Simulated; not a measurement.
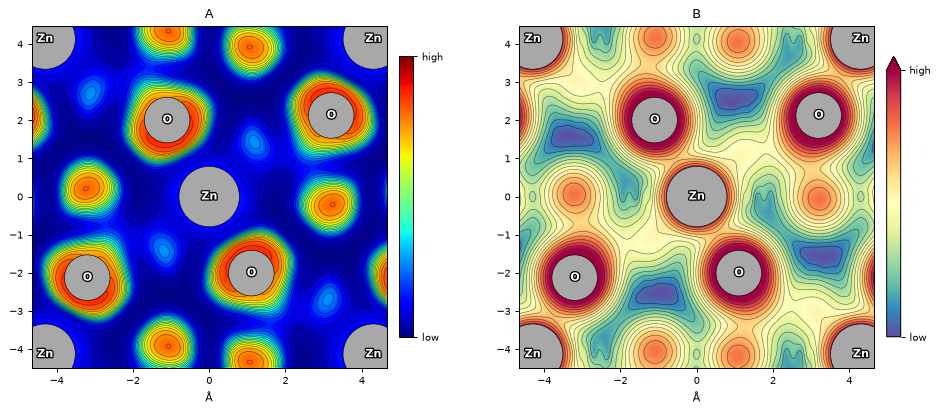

ZnSO4: 2 fields on the (011̄) plane of the conventional cell, with unlabelled colour scales. Grey discs cover the atomic cores.

Space group Pnma; not relaxed (largest force 0.6 eV/Å); computed pressure about −4 GPa in this cell.

Theory: DFT, r2SCAN, plane-wave PAW, default files, scalar-relativistic.

> Which field does each panel show? The fields are: electron localisation function and valence pseudo-density.

Panel A: electron localisation function. Panel B: valence pseudo-density.

Time and hardware: the run behind this (24 atoms in its input) needed 70 s (wall time) on one thread of Arm Neoverse V2. The host was shared with other jobs. The program was a development build.
